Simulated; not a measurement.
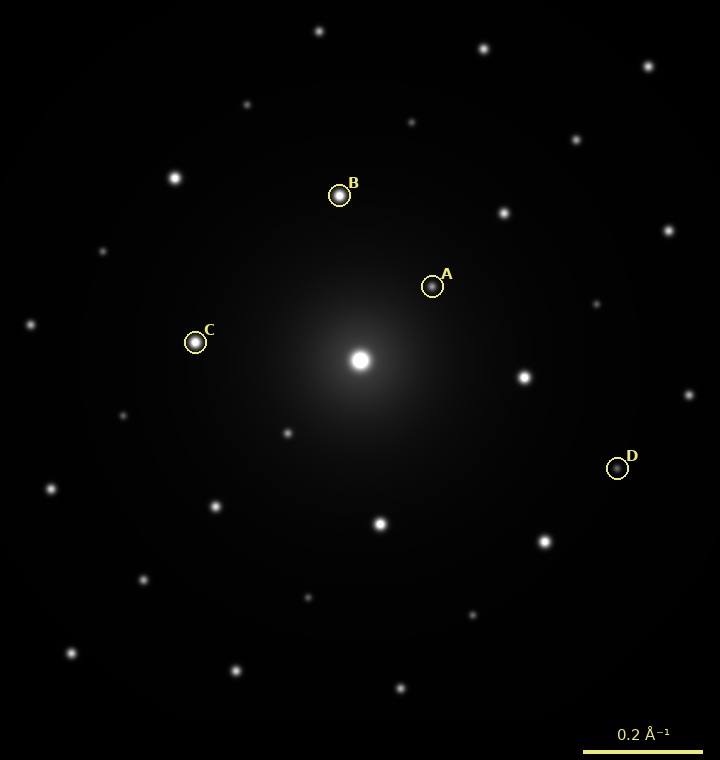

Computed electron diffraction pattern, 200 kV, single scattering only, B = 0.5 Å². The zone axis points towards the electron source and the pattern is seen from the source side.

ThS, space group P4/nmm (No. 129), a = 4.570 Å, c = 5.762 Å. Structure: the end point of a relaxation at fixed volume with DFT PBEsol, scalar-relativistic, plane waves, PAW; the starting structure was generated, so it need not be a known form of this composition.

Spot A is indexed 0 0 -1 and spot B 0 1 -1.

What are the indices of the remaining marked spots?

Answer. C = −2A + B = 0 1 1 (d = 3.580 Å). D = 3A − 2B = 0 -2 -1 (d = 2.124 Å).

Which zone axis is this?

Answer. The cross product of A and B is parallel to [100]; every spot obeys hu + kv + lw = 0.

Timing: the PBEsol fixed-volume relaxation behind this (4 atoms in its input) took 15 s (wall time) on 4 threads (processor not recorded). The program was a development build.
